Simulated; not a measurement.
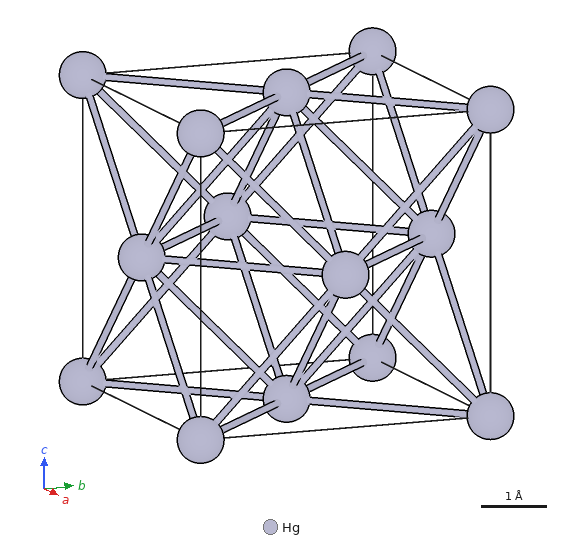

We look at a ball-and-stick model of the crystal from a general direction. The conventional unit cell is drawn as a box.

Hg, space group Fm-3m (No. 225), a = 4.82 Å, b = 4.82 Å, c = 4.82 Å, α = 90.00°, β = 90.00°, γ = 90.00°.

Level of theory: DFT r2SCAN, scalar-relativistic, plane waves, PAW. Settings were a basis cut at 600 eV, k-points about 0.16 Å⁻¹ apart, Gaussian smearing of 0.05 eV, no spin polarisation.

Is it a metal or an insulator at this level of theory?

No gap: in this calculation bands cross the Fermi level.

Give the pressure and its sign.

The computed pressure is -0.4 GPa (stretched: it would shrink).

It goes back to a structure type filled with this element by a generator (whether the element takes this form wasn't checked). The cell was then set to another volume. It was run through an electronic-structure code as a DFT input.

Timing: the r2SCAN single point behind this took 3.1 s of wall time on 2 threads (processor not recorded). The program was a development build.
